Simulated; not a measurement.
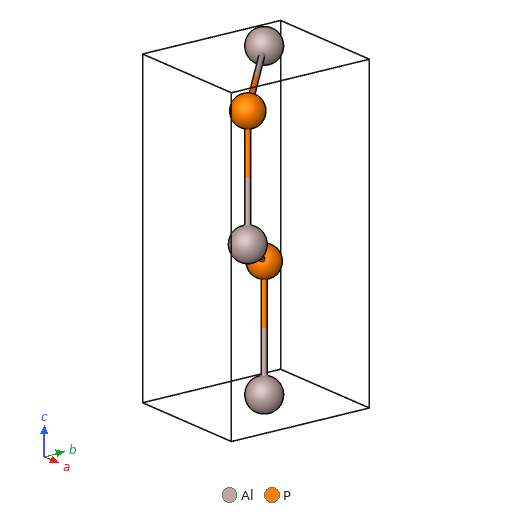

System: AlP, space group P6_3mc (No. 186) (cell built by us, not taken from a database). The picture shows the cell.

Input file:
```
crystal:
  lattice:
    - [4.0212301884, 0.0, 0.0]
    - [-2.0106150942, 3.4824874976, 0.0]
    - [0.0, 0.0, 6.242081086]
  atoms:
    - { symbol: Al, position: [0.3333333333, 0.6666666667, -0.0036884664] }
    - { symbol: Al, position: [0.6666666667, 0.3333333333, 0.4963115336] }
    - { symbol: P, position: [0.3333333333, 0.6666666667, 0.3786884664] }
    - { symbol: P, position: [0.6666666667, 0.3333333333, 0.8786884664] }
kpoints:
  mp_grid: { grid: [6, 6, 4] }
hamiltonian:
  xc: r2scan
scf:
  occupations: { method: fixed }
dielectric: {}
```

Launched with:
```bash
dft run input.yaml --threads 2 --pin off --max-ram 29491MiB --backend cpu --events-out ev --progress --plain --runs-dir out
```

Method: Born effective charges by linear response at the zone centre, in units of the proton charge, Cartesian axes of the given cell; DFT, r2SCAN, plane waves, PAW. Level: r2SCAN, no spin polarisation.

- periodic directions: 3
- potentials: PAW
- wave cutoff: 500 eV
- k mesh: 6×6×4

What does the calculation give for the mean Born effective charge of each atom? The cases: Al 1; Al 2; P 1; P 2.

All are equal in size, 2.30 e, and the charges add up to 0.00 e. The diagonal components of each atom differ by at most 0.09 e. The Born charge xx, in e, is 2.276 for Al 1, 2.276 for Al 2, −2.276 for P 1 and −2.276 for P 2. The Born charge zz, in e, is 2.363 for Al 1, 2.363 for Al 2, −2.363 for P 1 and −2.363 for P 2.

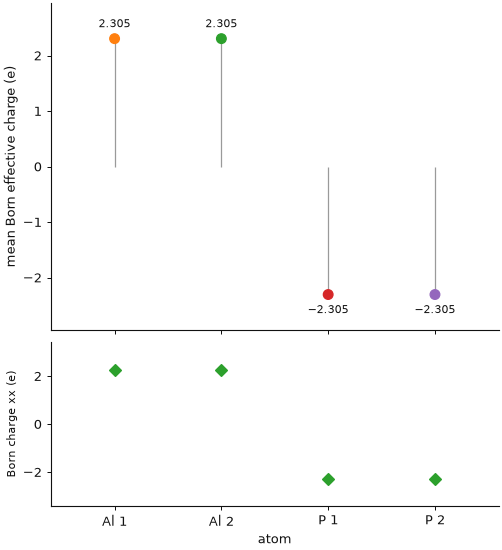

Timing: the run behind this (4 atoms in its input) took 53 s of wall time on 2 threads of AMD EPYC 7R13 (Zen 3), with a peak memory of 1.2 GiB. The host was shared with other jobs. The program was a development build.
